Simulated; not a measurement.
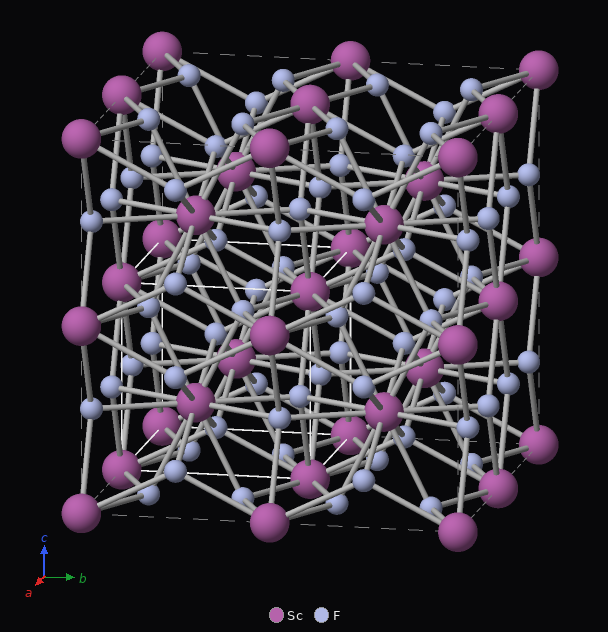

We look at a ball-and-stick model of the crystal slightly off an axis. Shown are 2×2×2 repeats of the conventional unit cell, one of them outlined in solid lines.

ScF₃, space group Pm-3n (No. 223), a = 4.20 Å, b = 4.20 Å, c = 4.20 Å, α = 90.00°, β = 90.00°, γ = 90.00°.

Electronic-structure method: DFT r2SCAN, scalar-relativistic, plane waves, PAW. Parameters: wavefunction cutoff 500 eV, k-grid 6×6×6, Gaussian smearing of 0.02 eV, no spin polarisation.

Predict the gap.

An insulator at this level, with a gap of 3.34 eV on the k-mesh (the true edges may lie between mesh points, so the gap can be somewhat smaller).

Starting structure: a structure type filled with these elements by a generator (whether the compound takes this form wasn't checked). The final geometry of a relaxation with DFT r2SCAN, scalar-relativistic, plane waves, PAW is shown.

Cost: the r2SCAN cell relaxation behind this (8 atoms in its input) needed 23 s of wall time on one thread of Arm Neoverse V1, with a peak memory of 0.51 GiB. The host was shared, and the program was a development build.
